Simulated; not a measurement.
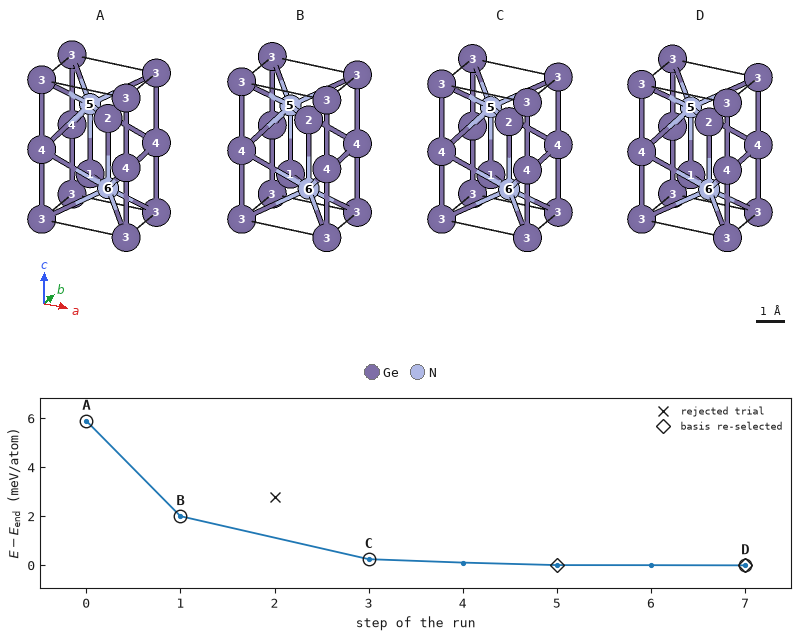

Frames of a relaxation of solid Ge2N (a generated structure, set up in P6_3/mmc), marked on the history of the run. Style: ball-and-stick. Shown: the cell of the calculation, slightly off an axis.

These are results of an electronic-structure code, DFT PBE, scalar-relativistic, plane waves, PAW, not measurements.

Input file:
```yaml
crystal:
  lattice:
    - [4.3749072904, 0.0, 0.0]
    - [-2.1874536452, 3.7887808527, 0.0]
    - [0.0, 0.0, 5.2535354232]
  atoms:
    - { symbol: Ge, position: [0.3333333333, 0.6666666667, 0.25] }
    - { symbol: Ge, position: [0.6666666667, 0.3333333333, 0.75] }
    - { symbol: Ge, position: [0.0, 0.0, 0.0] }
    - { symbol: Ge, position: [0.0, 0.0, 0.5] }
    - { symbol: "N", position: [0.3333333333, 0.6666666667, 0.75] }
    - { symbol: "N", position: [0.6666666667, 0.3333333333, 0.25] }
basis:
  ecutwfc: 420
kpoints:
  mp_grid: { grid: [12, 12, 8] }
hamiltonian:
  xc: pbe
scf:
  occupations: { method: gaussian, width: 0.1 }
output:
  forces: true
  stress: true
  eigenvalues: true
  write_density: true
  write_potential: true
  elf: true
  volumetric_format: npy
relax:
  adjacent_minimum: "off"
  f_tol: 0.01
  max_steps: 80
  cell: { stress_tol: 0.05 }
```

Run as
```bash
dft run input.yaml --threads 1 --pin off --max-ram 2560MiB --backend cpu --events-out ev --progress --plain --runs-dir out
```

What happens along the run?

Answer. The energy falls by 5.9 meV per atom in 4 accepted moves (7 points after the start). All forces vanish by symmetry, so only the cell relaxes. Pressure: 0.08 GPa at the start and 0.00 GPa at the end. The line search rejected the trial step at point 2 of the run, counted from 0. The SCF was repeated twice at an unchanged geometry on a basis and grid sized afresh for the cell, which shifted the energy by 0.1 meV per atom at most. The atoms keep their places relative to the cell (all moves are under 0.005 Å). The drawn cell changes as follows: a = b 4.375 → 4.445 Å (+1.6 %), c 5.254 → 5.080 Å (−3.3 %); the volume changes by −0.2 %. Among the contacts that change: Ge3–Ge4 2.627 → 2.540 Å, Ge1–N5 2.627 → 2.540 Å, Ge1–N6 2.526 → 2.566 Å, Ge3–N5 2.847 → 2.863 Å. The space group stays P6_3/mmc (No. 194). Energy changes below include the shifts from bases selected anew. From step 0 to 1: volume +0.3 %, energy −3.9 meV per atom. From step 1 to 3: volume −0.2 %, energy −1.8 meV per atom. From step 3 to 7: volume −0.3 %, energy −0.3 meV per atom.

| step | E − E(0), meV/atom | pressure, GPa | volume, Å³/atom | note |
| --- | --- | --- | --- | --- |
| 0 | 0.00 | 0.08 | 14.513 |  |
| 1 | -3.89 | -0.38 | 14.559 |  |
| 2 | -3.10 | 2.21 | 14.178 | rejected |
| 3 | -5.65 | -0.32 | 14.535 |  |
| 4 | -5.79 | 0.02 | 14.484 |  |
| 5 | -5.89 | 0.03 | 14.484 | same geometry, new basis |
| 6 | -5.89 | 0.00 | 14.487 |  |
| 7 | -5.90 | 0.00 | 14.487 | same geometry, new basis |

The PBE cell relaxation behind this (6 atoms in its input) took 5 min (wall time) on one thread of Intel Xeon at 2.5 GHz (Skylake/Cascade Lake), with a peak memory of 0.55 GiB. The host was shared, and the program was a development build.
